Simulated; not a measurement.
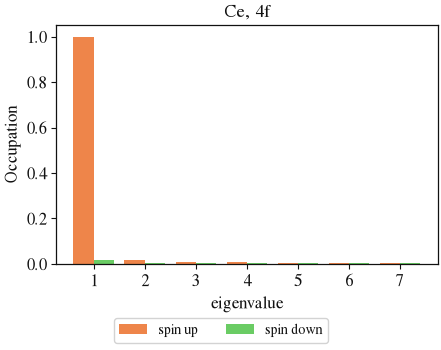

Eigenvalues of the local occupation matrix of the f shell (Löwdin-orthogonalised atomic projectors).

The material is CeI$_{2}$, space group Fm-3m, 3 atoms in the cell, fluorite type; a = 5.40 Å, b = 5.40 Å, c = 5.40 Å, α = 60.00°, β = 60.00°, γ = 60.00°.

DFT PBE+U, scalar-relativistic, plane waves, PAW, Ueff = 5 eV on Ce f, spin-polarised, 6×6×6 k mesh.

### How many states of the shell are filled, counting eigenvalues over 0.6?

Counting eigenvalues over 0.6 as filled, Ce has 1 filled f state (f¹), 1 up and 0 down; the eigenvalues sum to 1.1.

The run may have settled in a state above the lowest, so this need not be the ground state. The structure was built from a prototype or by substitution, so it need not be a known phase.

Cost: a run of the PBE+U single point behind this (3 atoms in its input) needed 12 s of wall time on 2 threads of Arm Neoverse V2, with a peak memory of 0.67 GiB. The host was shared, so the time is rough. The program was a development build.
